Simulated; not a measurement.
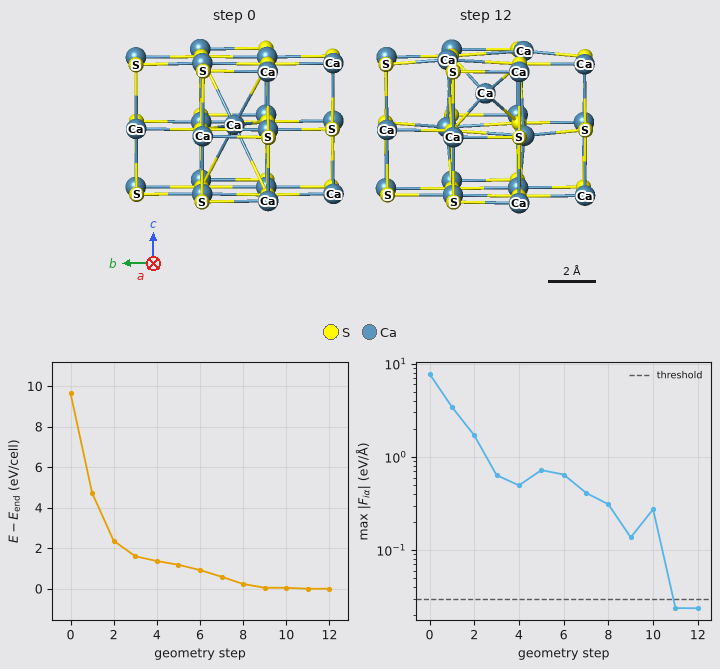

First and last geometry of a relaxation of a defect cell of composition S$_{32}$Ca$_{33}$, with the history of the run. The picture is a ball-and-stick view of the atoms within 5.8 Å of the atom that moves most (axes of the cell of the calculation (origin shifted)), seen from a free direction.

All numbers below come from an electronic-structure code, DFT, PBEsol, PAW, plane waves. (plane-wave cutoff 420 eV; k-point mesh 1 × 1 × 1; mesh shifted by (0.25, 0.25, 0.25); no spin polarisation; atoms relaxed in a fixed cell; force threshold 0.03 eV/Å; at most 80 steps)

What do the curves and the structures tell?

Answer. It converged. A Ca atom moves most: 1.36 Å along +c. By element the largest moves are Ca 1.36 Å, S 0.11 Å. The cell doesn't change. Among the contacts that change: Ca–S 3.487 → 4.724 Å, Ca–S 3.504 → 4.731 Å, Ca–Ca 3.454 → 4.678 Å, Ca–Ca 3.474 → 4.678 Å. Bond angles that change, for instance: S–Ca–S 177.8° → 109.7°, S–Ca–S 71.6° → 109.6°, S–Ca–S 90.5° → 109.3°. The energy falls by 9.643 eV per cell of the calculation in 12 geometry steps. The largest force component goes from 7.8 to 0.024 eV/Å. Cost: 18 s on 1 × NVIDIA GB300 Max-Q with 8 threads of Arm Neoverse-V2, peak memory 1.9 GiB.

```csv
step,"E − E(0), meV/atom","largest force component, eV/Å"
0,0.00,7.7896
1,-75.69,3.4412
2,-111.99,1.7049
3,-123.75,0.6364
4,-127.33,0.4941
5,-130.19,0.7211
6,-134.19,0.6461
7,-139.27,0.4110
8,-144.77,0.3096
9,-147.63,0.1365
10,-147.66,0.2738
11,-148.36,0.0238
12,-148.36,0.0237
```
